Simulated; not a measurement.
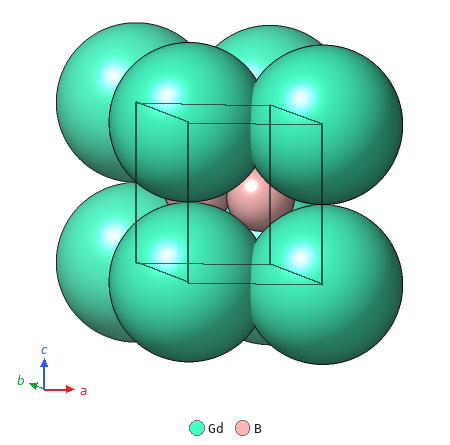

An orthographic space-filling view of the structure, slightly off an axis. One conventional unit cell is framed, with atoms on its boundary repeated.

GdB$_{2}$, AlB₂ type, space group P6/mmm (No. 191), a = 3.295 Å, b = 3.295 Å, c = 3.951 Å, α = 90.00°, β = 90.00°, γ = 120.00°. The structure comes from a structure type known for this compound. Earlier steps of the study may have refined or changed the cell and positions. A calculation with the program used it as input.

This one geometry was computed with an electronic-structure code (DFT, plane waves, PAW) at four levels of theory: PBE with spin-orbit coupling, r2SCAN, PBEsol and LDA.

Which level gives the highest pressure at this volume, and what does that say about its equilibrium volume?

Highest: r2SCAN (0.7 GPa), which points to the largest equilibrium volume. Lowest, with the smallest volume: LDA (-8.3 GPa). Levels within 0.5 GPa of each other can't be told apart.

How does the band gap change with the level of theory?

All levels give a metal.

Collect the results in a table.

| level | cutoff (eV) | k-mesh of the run's cell | gap (eV) | pressure (GPa) | absolute moment (μB/atom) |
| --- | --- | --- | --- | --- | --- |
| PBE with spin-orbit coupling | 420 | 12×12×10 | metal | -0.3 | 2.41 |
| r2SCAN | 500 | 12×12×10 | metal | 0.7 | 2.52 |
| PBEsol | 420 | 12×12×10 | metal | -4.4 | 2.43 |
| LDA | 420 | 12×12×10 | metal | -8.3 | 2.41 |

Gaps are taken on the k-mesh, the band path or extra points of each run.

Wall times with 3 atoms in the input: PBEsol single point, 5.4 s; LDA single point, 5.9 s; r2SCAN single point, 18 s; PBE single point with spin-orbit coupling, 52 s. They ran on 2 threads of Intel Xeon Platinum 8259CL (Skylake/Cascade Lake). Launch command: `dft run input.yaml --threads 2 --pin off --max-ram 3072MiB --backend cpu --events-out ev --progress --plain --runs-dir out`. This isn't a like-for-like benchmark. The hosts were shared, so the times are rough. The program was a development build.
